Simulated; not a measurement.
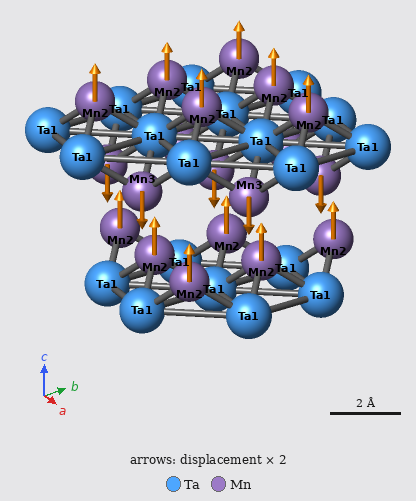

This is a relaxation of a crystal of TaMn2 (built on the cadmium chloride_166 type) (coarse preliminary run). The starting structure is drawn; orange arrows show the displacements (the part carried along by the change of the cell is left out), 2 times their true length.

Style: ball-and-stick. Shown: the atoms within 5.0 Å of the atom that moves most (axes of the conventional cell (3 times the calculation's cell)), slightly off an axis. Lengths and directions refer to the drawn axes.

Case: cadmium chloride type (R-3m, No. 166).

Computed with DFT PBE, scalar-relativistic, plane waves, PAW.

The input:
```yaml
crystal:
  lattice:
    - [1.56998008, 0.9064284218, 4.7417414629]
    - [-1.56998008, 0.9064284218, 4.7417414629]
    - [0.0, -1.8128568437, 4.7417414629]
  atoms:
    - { symbol: Ta, position: [0.0, 0.0, 0.0], spin: -0.22 }
    - { symbol: Mn, position: [0.75, 0.75, 0.75], spin: 2.02 }
    - { symbol: Mn, position: [0.25, 0.25, 0.25], spin: 2.02 }
basis:
  ecutwfc: 420
kpoints:
  mp_grid: { grid: [6, 6, 6] }
hamiltonian:
  xc: pbe
scf:
  occupations: { method: gaussian, width: 0.1 }
  lower_state_search: "off"
output:
  forces: true
  stress: true
  eigenvalues: true
  populations: true
magnetization:
  spin_polarized: true
relax:
  adjacent_minimum: "off"
  f_tol: 0.04
  max_steps: 70
  cell: { stress_tol: 0.4 }
```

Launched with:
```bash
dft run input.yaml --threads 1 --pin off --max-ram 2560MiB --backend cpu --events-out ev --progress --plain --runs-dir out
```

Question: What did the optimiser do to the structure, and how much energy did it gain?

Answer: The largest moves relative to the cell, 0.57 Å, are those of Mn2 and Mn3. Mn3 goes along −c. Ta stays in place. The drawn cell changes as follows: a = b 3.140 → 2.947 Å (−6.2 %), c 14.225 → 16.914 Å (+18.9 %); the volume changes by +4.7 %. Some distances before and after: Mn2–Mn3 2.985 → 2.389 Å, Ta1–Mn2 2.166 → 2.611 Å, Ta1–Ta1 3.140 → 2.947 Å. New near contacts form: Mn2–Mn3 (2.98 → 2.39 Å). Among the angles between lasting bonds that change: Ta1–Mn3–Ta1 92.9° → 68.7°. The space group stays R-3m (No. 166). After 10 accepted moves (12 points after the start) the energy has fallen by 5.716 eV per cell of the calculation. The largest force component goes from 8.8 to 0.0054 eV/Å. Pressure: 72.32 GPa at the start and 0.03 GPa at the end. At 2 points the geometry stayed and the basis and grid were re-selected for the new cell (energy shift of 19.9 meV per cell of the calculation at most each time). Cost: 73 s on 1 thread of Intel(R) Xeon(R) Platinum 8488C (Sapphire Rapids), with other jobs on the host, peak memory 0.42 GiB.
